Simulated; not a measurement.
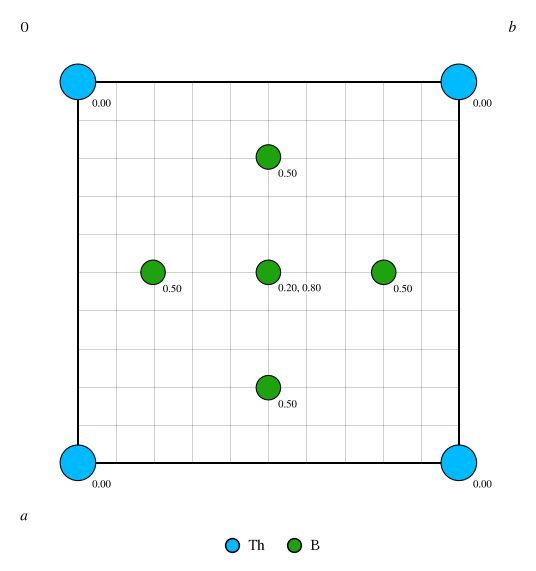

Plan of a unit cell projected along c (a down the page, b across); the numbers are heights as fractions of c, and atoms on the cell's edges are repeated. The grid marks tenths of a and b. Source: coordinates from a relaxation in a fixed cell with DFT PBEsol, scalar-relativistic, plane waves, PAW. All values are computed from the atomic coordinates in the standard setting (tolerance 0.002 Å).

a = 4.085 Å, b = 4.085 Å, c = 4.085 Å, α = 90.00°, β = 90.00°, γ = 90.00°.

Question: What does the cell contain?

Answer: 1 Th, 6 B: ThB6, Z = 1.

Question: Which space group?

Answer: Pm-3m, No. 221, primitive cubic.

Question: Give the fractional coordinates of all atoms, to two places.

Answer:
```tsv
atom	x	y	z
Th	0.00	0.00	0.00
B	0.20	0.50	0.50
B	0.80	0.50	0.50
B	0.50	0.50	0.20
B	0.50	0.50	0.80
B	0.50	0.20	0.50
B	0.50	0.80	0.50
```

Run time: the PBEsol relaxation behind this (7 atoms in its input) took 0.8 s of wall time on 8 threads (processor not recorded). Launch command: `dft run input.yaml --threads 8 --pin off --max-ram 12288MiB --backend cpu --events-out ev --progress --plain --runs-dir out`. The program was a development build.
